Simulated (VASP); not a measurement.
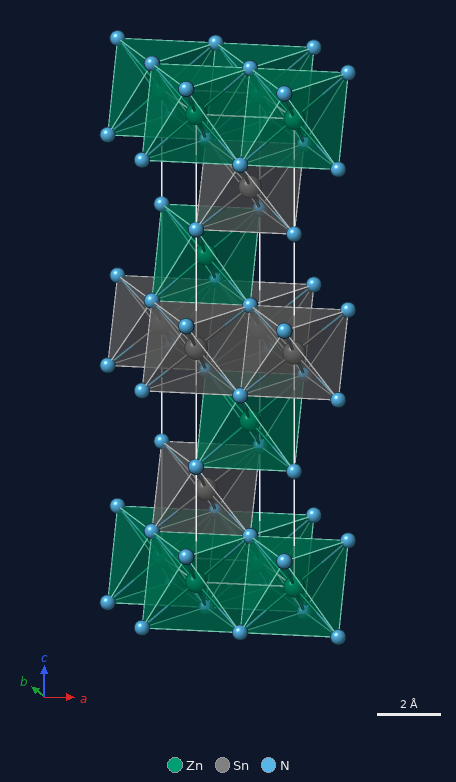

**Figure 1.** The structure as given in the input (polyhedral view of the cell 3 times as large as that of the calculation, set on its symmetry axes, seen slightly off an axis; polyhedra are completed across the faces of the cell).

**Run report: ZnSnN2, band-structure calculation**

ZnSnN2 (4 atoms in the cell), computed with DFT, PBE, plane waves, PAW (VASP 6.6.1).

The structure was built on a prototype by a generator; it need not be a known phase. The geometry comes from this level: r2SCAN (a point of a series of strains).

OSZICAR
```
N       E                     dE             d eps       ncg     rms          rms(c)
DAV:   1     0.308838213278E+03    0.30884E+03   -0.18242E+04  6336   0.227E+03
DAV:   2     0.137880066744E+02   -0.29505E+03   -0.28020E+03  6320   0.476E+02
DAV:   3    -0.228506007509E+02   -0.36639E+02   -0.36001E+02  6926   0.153E+02
DAV:   4    -0.240504197172E+02   -0.11998E+01   -0.11932E+01  7064   0.290E+01
DAV:   5    -0.240688506377E+02   -0.18431E-01   -0.18426E-01  7074   0.380E+00    0.119E+01
DAV:   6    -0.201812049026E+02    0.38876E+01   -0.75992E+00  9870   0.697E+01    0.641E+00
DAV:   7    -0.203506156386E+02   -0.16941E+00   -0.26373E+00  6242   0.127E+01    0.370E+00
DAV:   8    -0.203234300747E+02    0.27186E-01   -0.21065E-01  8386   0.408E+00    0.115E+00
DAV:   9    -0.203072035850E+02    0.16226E-01   -0.36098E-02  8928   0.225E+00    0.271E-01
DAV:  10    -0.203071414312E+02    0.62154E-04   -0.67715E-03  6936   0.612E-01    0.144E-01
DAV:  11    -0.203072475606E+02   -0.10613E-03   -0.50931E-04  6604   0.210E-01    0.264E-02
DAV:  12    -0.203072350501E+02    0.12511E-04   -0.10058E-04  8892   0.137E-01    0.169E-02
DAV:  13    -0.203072355989E+02   -0.54887E-06   -0.12102E-05  6694   0.375E-02    0.973E-03
DAV:  14    -0.203072351585E+02    0.44042E-06   -0.39185E-06  8704   0.199E-02    0.151E-03
DAV:  15    -0.203072351681E+02   -0.95861E-08   -0.53223E-07  6420   0.621E-03
   1 F= -.20307235E+02 E0= -.20307235E+02  d E =-.619177E-10
       N       E                     dE             ncg
DAV:   1     0.723077671458E+04   -0.81344E+04      492
DAV:   2     0.472566057388E+04   -0.25051E+04      484
DAV:   3     0.443489089652E+04   -0.29077E+03      530
DAV:   4     0.442648584111E+04   -0.84051E+01      570
DAV:   5     0.442635552722E+04   -0.13031E+00      564
DAV:   6     0.442635137425E+04   -0.41530E-02      520
DAV:   7     0.442635109425E+04   -0.28001E-03      684
DAV:   8     0.442635109143E+04   -0.28164E-05      504
DAV:   9     0.442635109123E+04   -0.20215E-06      452
DAV:  10     0.442635109122E+04   -0.42928E-08      284
```

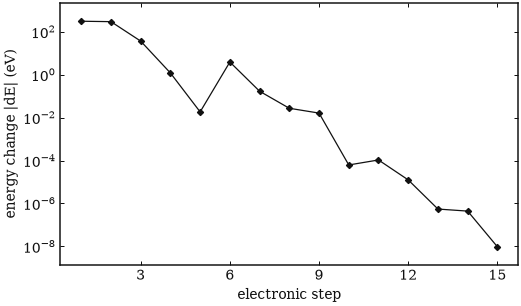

**Figure 2.** Convergence of the self-consistent field: energy change |dE| against the electronic step. It takes 15 electronic steps. The density is held fixed in the first few steps, and dE rises again when its update begins.

Parts of OUTCAR
```
k-points           NKPTS =    116   k-points in BZ     NKDIM =    116   number of bands    NBANDS=     26

   NELECT =      36.0000    total number of electrons

   dimension x,y,z NGX =    42 NGY =   42 NGZ =   42
   dimension x,y,z NGXF=    84 NGYF=   84 NGZF=   84

  energy-cutoff  :      520.00
  volume of cell :       44.74
      direct lattice vectors                 reciprocal lattice vectors
     1.583687172  0.914342215  5.149817473     0.315718918  0.182280402  0.064727213
    -1.583687172  0.914342215  5.149817473    -0.315718918  0.182280402  0.064727213
     0.000000000 -1.828684430  5.149817473     0.000000000 -0.364560804  0.064727213

 k-points in reciprocal lattice and weights: KPOINTS created by Atomic Simulation Env
   0.00000000  0.00000000  0.00000000       0.001
   0.10000000 -0.00000000  0.00000000       0.006
   0.20000000 -0.00000000  0.00000000       0.006
   0.30000000 -0.00000000  0.00000000       0.006
   0.40000000  0.00000000  0.00000000       0.006
   0.50000000 -0.00000000  0.00000000       0.003
   0.10000000  0.10000000  0.00000000       0.006
   0.20000000  0.10000000  0.00000000       0.012
   0.30000000  0.10000000  0.00000000       0.012
   0.40000000  0.10000000  0.00000000       0.012
   0.50000000  0.10000000  0.00000000       0.012
  -0.40000000  0.10000000  0.00000000       0.012
  -0.30000000  0.10000000  0.00000000       0.012
  -0.20000000  0.10000000 -0.00000000       0.012
  -0.10000000  0.10000000  0.00000000       0.006
   0.20000000  0.20000000  0.00000000       0.006
   0.30000000  0.20000000  0.00000000       0.012
   0.40000000  0.20000000  0.00000000       0.012
   0.50000000  0.20000000  0.00000000       0.012
  -0.40000000  0.20000000  0.00000000       0.012
  -0.30000000  0.20000000  0.00000000       0.012
  -0.20000000  0.20000000  0.00000000       0.006
   0.30000000  0.30000000  0.00000000       0.006
   0.40000000  0.30000000  0.00000000       0.012
   0.50000000  0.30000000  0.00000000       0.012
  -0.40000000  0.30000000 -0.00000000       0.012
  -0.30000000  0.30000000  0.00000000       0.006
   0.40000000  0.40000000  0.00000000       0.006
   0.50000000  0.40000000  0.00000000       0.012
  -0.40000000  0.40000000  0.00000000       0.006
   0.50000000  0.50000000  0.00000000       0.003
   0.10000000  0.10000000  0.10000000       0.002
   0.20000000  0.10000000  0.10000000       0.006
   0.30000000  0.10000000  0.10000000       0.006
   0.40000000  0.10000000  0.10000000       0.006
   0.50000000  0.10000000  0.10000000       0.006
  -0.40000000  0.10000000  0.10000000       0.006
  -0.30000000  0.10000000  0.10000000       0.006
  -0.20000000  0.10000000  0.10000000       0.006
  -0.10000000  0.10000000  0.10000000       0.006
   0.20000000  0.20000000  0.10000000       0.006
   0.30000000  0.20000000  0.10000000       0.012
   0.40000000  0.20000000  0.10000000       0.012
   0.50000000  0.20000000  0.10000000       0.012
  -0.40000000  0.20000000  0.10000000       0.012
  -0.30000000  0.20000000  0.10000000       0.012
  -0.20000000  0.20000000  0.10000000       0.012
  -0.10000000  0.20000000  0.10000000       0.012
   0.30000000  0.30000000  0.10000000       0.006
   0.40000000  0.30000000  0.10000000       0.012
   0.50000000  0.30000000  0.10000000       0.012
  -0.40000000  0.30000000  0.10000000       0.012
  -0.30000000  0.30000000  0.10000000       0.012
  -0.20000000  0.30000000  0.10000000       0.012
  -0.10000000  0.30000000  0.10000000       0.012
   0.40000000  0.40000000  0.10000000       0.006
   0.50000000  0.40000000  0.10000000       0.012
  -0.40000000  0.40000000  0.10000000       0.012
  -0.30000000  0.40000000  0.10000000       0.012
  -0.20000000  0.40000000  0.10000000       0.012
  -0.10000000  0.40000000  0.10000000       0.012
   0.50000000  0.50000000  0.10000000       0.006
  -0.40000000  0.50000000  0.10000000       0.012
  -0.30000000  0.50000000  0.10000000       0.012
  -0.20000000  0.50000000  0.10000000       0.012
  -0.10000000  0.50000000  0.10000000       0.006
  -0.40000000 -0.40000000  0.10000000       0.006
  -0.30000000 -0.40000000  0.10000000       0.012
  -0.20000000 -0.40000000  0.10000000       0.012
  -0.30000000 -0.30000000  0.10000000       0.006
  -0.20000000 -0.30000000  0.10000000       0.012
  -0.20000000 -0.20000000  0.10000000       0.006
   0.20000000  0.20000000  0.20000000       0.002
   0.30000000  0.20000000  0.20000000       0.006
   0.40000000  0.20000000  0.20000000       0.006
   0.50000000  0.20000000  0.20000000       0.006
  -0.40000000  0.20000000  0.20000000       0.006
  -0.30000000  0.20000000  0.20000000       0.006
  -0.20000000  0.20000000  0.20000000       0.006
   0.30000000  0.30000000  0.20000000       0.006
   0.40000000  0.30000000  0.20000000       0.012
   0.50000000  0.30000000  0.20000000       0.012
  -0.40000000  0.30000000  0.20000000       0.012
  -0.30000000  0.30000000  0.20000000       0.012
  -0.20000000  0.30000000  0.20000000       0.012
   0.40000000  0.40000000  0.20000000       0.006
   0.50000000  0.40000000  0.20000000       0.012
  -0.40000000  0.40000000  0.20000000       0.012
  -0.30000000  0.40000000  0.20000000       0.012
  -0.20000000  0.40000000  0.20000000       0.012
   0.50000000  0.50000000  0.20000000       0.006
  -0.40000000  0.50000000  0.20000000       0.012
  -0.30000000  0.50000000  0.20000000       0.012
  -0.20000000  0.50000000  0.20000000       0.006
  -0.40000000 -0.40000000  0.20000000       0.006
  -0.30000000 -0.40000000  0.20000000       0.012
  -0.30000000 -0.30000000  0.20000000       0.006
   0.30000000  0.30000000  0.30000000       0.002
   0.40000000  0.30000000  0.30000000       0.006
   0.50000000  0.30000000  0.30000000       0.006
  -0.40000000  0.30000000  0.30000000       0.006
  -0.30000000  0.30000000  0.30000000       0.006
   0.40000000  0.40000000  0.30000000       0.006
   0.50000000  0.40000000  0.30000000       0.012
  -0.40000000  0.40000000  0.30000000       0.012
  -0.30000000  0.40000000  0.30000000       0.012
   0.50000000  0.50000000  0.30000000       0.006
  -0.40000000  0.50000000  0.30000000       0.012
  -0.30000000  0.50000000  0.30000000       0.006
  -0.40000000 -0.40000000  0.30000000       0.006
   0.40000000  0.40000000  0.40000000       0.002
   0.50000000  0.40000000  0.40000000       0.006
  -0.40000000  0.40000000  0.40000000       0.006
   0.50000000  0.50000000  0.40000000       0.006
  -0.40000000  0.50000000  0.40000000       0.006
   0.50000000  0.50000000  0.50000000       0.001

 E-fermi :   8.0122

 k-point     1 :       0.0000    0.0000    0.0000
  band No.  band energies     occupation
      1     -13.4259      2.00000
      2     -13.4257      2.00000
      3     -13.4257      2.00000
      4     -13.2341      2.00000
      5     -13.2341      2.00000
      6      -9.0419      2.00000
      7      -6.2486      2.00000
      8      -0.1054      2.00000
      9       1.6621      2.00000
     10       1.6621      2.00000
     11       1.9708      2.00000
     12       1.9708      2.00000
     13       2.2302      2.00000
     14       6.6199      2.00000
     15       6.6199      2.00000
     16       6.8022      2.00000
     17       7.4342      2.00000
     18       7.4342      2.00000
     19       8.3583      0.00000
     20      11.0865      0.00000
     21      15.7875      0.00000
     22      15.9453      0.00000
     23      15.9453      0.00000
     24      21.0608      0.00000
     25      21.4813      0.00000
     26      21.4834      0.00000

 k-point     2 :       0.1000   -0.0000    0.0000
  band No.  band energies     occupation
      1     -13.4497      2.00000
      2     -13.4032      2.00000
      3     -13.3999      2.00000
      4     -13.2611      2.00000
      5     -13.2382      2.00000
      6      -8.8869      2.00000
      7      -6.1261      2.00000
      8       0.0488      2.00000
      9       1.6258      2.00000
     10       1.6819      2.00000
     11       1.9470      2.00000
     12       1.9603      2.00000
     13       2.2458      2.00000
     14       5.6192      2.00000
     15       6.3989      2.00000
     16       6.5265      2.00000
     17       6.9749      2.00000
     18       7.2731      2.00000
     19       9.4302      0.00000
     20      11.8215      0.00000
     21      14.3547      0.00000
     22      16.2917      0.00000
     23      16.8269      0.00000
     24      19.1744      0.00000
     25      20.7688      0.00000
     26      20.8417      0.00000

 k-point     3 :       0.2000   -0.0000    0.0000
  band No.  band energies     occupation
      1     -13.5219      2.00000
      2     -13.3546      2.00000
      3     -13.3353      2.00000
      4     -13.3106      2.00000
      5     -13.2454      2.00000
      6      -8.4274      2.00000
      7      -5.8087      2.00000
      8       0.4123      2.00000
      9       1.5748      2.00000
     10       1.7012      2.00000
     11       1.8569      2.00000
     12       1.9670      2.00000
     13       2.3321      2.00000
     14       4.1880      2.00000
     15       4.8702      2.00000
     16       6.2526      2.00000
     17       6.8863      2.00000
     18       6.9318      2.00000
     19      10.9568      0.00000
     20      12.3183      0.00000
     21      13.9001      0.00000
     22      16.7388      0.00000
     23      17.0783      0.00000
     24      17.5944      0.00000
     25      18.3349      0.00000
     26      19.9597      0.00000

 k-point     4 :       0.3000   -0.0000    0.0000
  band No.  band energies     occupation
      1     -13.6228      2.00000
      2     -13.3848      2.00000
      3     -13.2917      2.00000
      4     -13.2671      2.00000
      5     -13.2163      2.00000
      6      -7.7038      2.00000
      7      -5.4395      2.00000
      8       0.6031      2.00000
      9       1.4707      2.00000
     10       1.6551      2.00000
     11       1.7772      2.00000
     12       2.0497      2.00000
     13       2.5536      2.00000
     14       2.9181      2.00000
     15       3.6744      2.00000
     16       5.8859      2.00000
     17       6.6075      2.00000
     18       6.6594      2.00000
     19      11.4525      0.00000
     20      12.1341      0.00000
     21      14.9297      0.00000
     22      15.6086      0.00000
     23      16.8253      0.00000
     24      16.8991      0.00000
     25      17.6965      0.00000
     26      19.6328      0.00000

 k-point     5 :       0.4000    0.0000    0.0000
  band No.  band energies     occupation
      1     -13.7075      2.00000
      2     -13.4214      2.00000
      3     -13.2957      2.00000
      4     -13.2146      2.00000
      5     -13.1523      2.00000
      6      -6.8631      2.00000
      7      -5.2432      2.00000
      8       0.4736      2.00000
      9       0.9070      2.00000
     10       1.4980      2.00000
     11       1.5877      2.00000
     12       2.0621      2.00000
     13       2.1515      2.00000
     14       3.1657      2.00000
     15       3.7319      2.00000
     16       5.5960      2.00000
     17       6.0468      2.00000
     18       6.3748      2.00000
     19      10.9183      0.00000
     20      12.1238      0.00000
     21      14.7018      0.00000
     22      15.4343      0.00000
     23      16.6510      0.00000
     24      16.9469      0.00000
     25      17.8423      0.00000
     26      19.6599      0.00000

 [... the levels of 110 k-points are left out ...]

 k-point   116 :       0.5000    0.5000    0.5000
  band No.  band energies     occupation
      1     -13.4254      2.00000
      2     -13.4254      2.00000
      3     -13.4242      2.00000
      4     -13.2336      2.00000
      5     -13.2336      2.00000
      6      -8.5982      2.00000
      7      -7.1377      2.00000
      8       1.3996      2.00000
      9       1.6441      2.00000
     10       1.6441      2.00000
     11       1.9661      2.00000
     12       1.9661      2.00000
     13       2.6904      2.00000
     14       3.7307      2.00000
     15       6.9766      2.00000
     16       6.9766      2.00000
     17       7.0289      2.00000
     18       7.0289      2.00000
     19      10.7919      0.00000
     20      11.4279      0.00000
     21      15.3632      0.00000
     22      17.0935      0.00000
     23      17.0935      0.00000
     24      17.3360      0.00000
     25      19.5270      0.00000
     26      19.5270      0.00000

  Total        1.9548289      1.9548289      1.9105233      0.0000000      0.0000000      0.0000000
  in kB       70.0000055     70.0000055     68.4134772      0.0000000      0.0000000      0.0000000
  external PRESSURE =      69.4711627 kB  Pullay stress =       0.0000000 kB

 POSITION                                       TOTAL-FORCE (eV/Angst)
 -----------------------------------------------------------------------------------
      0.00000      0.00000      0.00000         0.000000      0.000000      0.000000
      0.00000     -0.00000      7.72473        -0.000000      0.000000      0.000000
      0.00000     -0.00000      3.80782         0.000000     -0.000000      0.186691
      0.00000     -0.00000     11.64163         0.000000      0.000000     -0.186691
 -----------------------------------------------------------------------------------
    total drift:                                0.000000      0.000000     -0.000000

  FREE ENERGIE OF THE ION-ELECTRON SYSTEM (eV)
  ---------------------------------------------------
  free  energy   TOTEN  =       -20.3072351681 eV

  energy  without entropy=      -20.3072351680  energy(sigma->0) =      -20.30723517
```

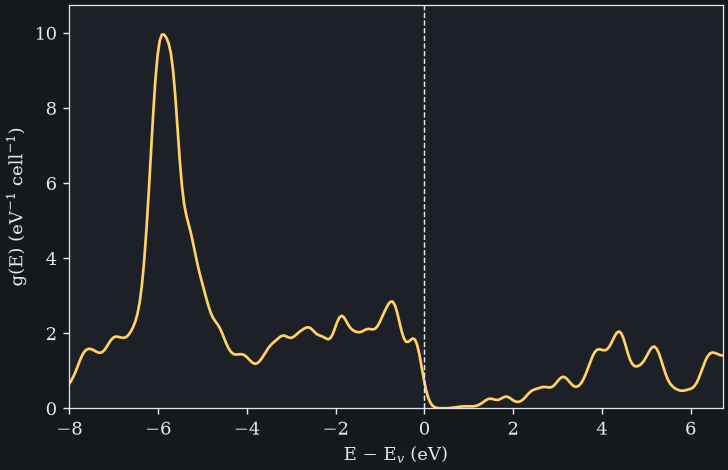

**Figure 3.** Density of states (the curve is built from the levels of the k mesh with Gaussians 0.3 eV wide, which also blur the band edges), with energies from the valence-band top. There is a gap of 0.73 eV on the k-point mesh. Small ripples come from the finite k-point mesh.

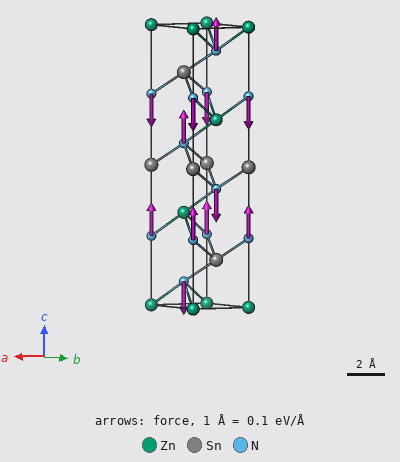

**Figure 4.** Forces on the atoms as pink arrows (ball-and-stick view of the cell 3 times as large as that of the calculation, set on its symmetry axes, seen at an oblique angle). The largest act on N3, N4 (0.19 eV/Å). Atoms are counted from 1 in the order of the input and aren't labelled in the picture. The geometry is not a stationary point of this energy.

The run was set up as follows.

INCAR
```
ENCUT = 520.000000
SIGMA = 0.020000
EDIFF = 1.00e-07
GGA = PE
PREC = Accurate
IBRION = -1
ISIF = 2
ISMEAR = -1
NBANDS = 26
NELM = 120
NSW = 0
LASPH = .TRUE.
LCHARG = .FALSE.
LWAVE = .FALSE.
LREAL = .FALSE.
```

KPOINTS
```
KPOINTS created by Atomic Simulation Environment
0
Gamma
10 10 10
0 0 0
```

KPOINTS_OPT
```
special points
9
Reciprocal
0.0000000000 0.0000000000 0.0000000000 1
0.5000000000 0.5000000000 0.5000000000 1
0.8123176938 0.1876823062 0.5000000000 1
0.5000000000 -0.1876823062 0.1876823062 1
0.5000000000 0.0000000000 0.0000000000 1
0.3438411531 -0.3438411531 0.0000000000 1
0.6561588469 0.0000000000 0.3438411531 1
0.5000000000 0.0000000000 0.5000000000 1
-0.0052080000 0.1953120000 -0.2005210000 1
```

POSCAR
```
Zn Sn N
 1.0000000000000000
     1.5836871722164518    0.9143422151748595    5.1498174729163884
    -1.5836871722164518    0.9143422151748595    5.1498174729163884
     0.0000000000000000   -1.8286844303991183    5.1498174729076176
 Zn  Sn  N
   1   1   2
Cartesian
  1.5836871722164518  0.9143422151748595  5.1498174729163884
 -0.0000000000000000 -0.0000000000246997  7.7247262093701954
  0.0000000000000000 -0.0000000000121754  3.8078236843151063
 -0.0000000000000001 -0.0000000000372237 11.6416287344252876
```

Command:
```bash
mpirun -np 1 vasp_std
```

Summary

- outcome: converged
- space group (tolerance 0.01 Å): R-3m (166)
- electrons treated: 36
- free energy: −20.3072 eV
- Fermi energy: 8.012 eV
- band gap: 0.73 eV
- pressure: 6.95 GPa
- largest force (length of the vector): 0.187 eV/Å
- hardware: 1 CPU thread, shared host
- wall time: 5 min
- peak memory: 0.39 GiB

Notes

The cell is under a pressure of 6.9 GPa at this level, so it is not at its volume of zero pressure.

Hardware used: one MPI rank of Intel Xeon Platinum 8488C. The machine was shared with other jobs.
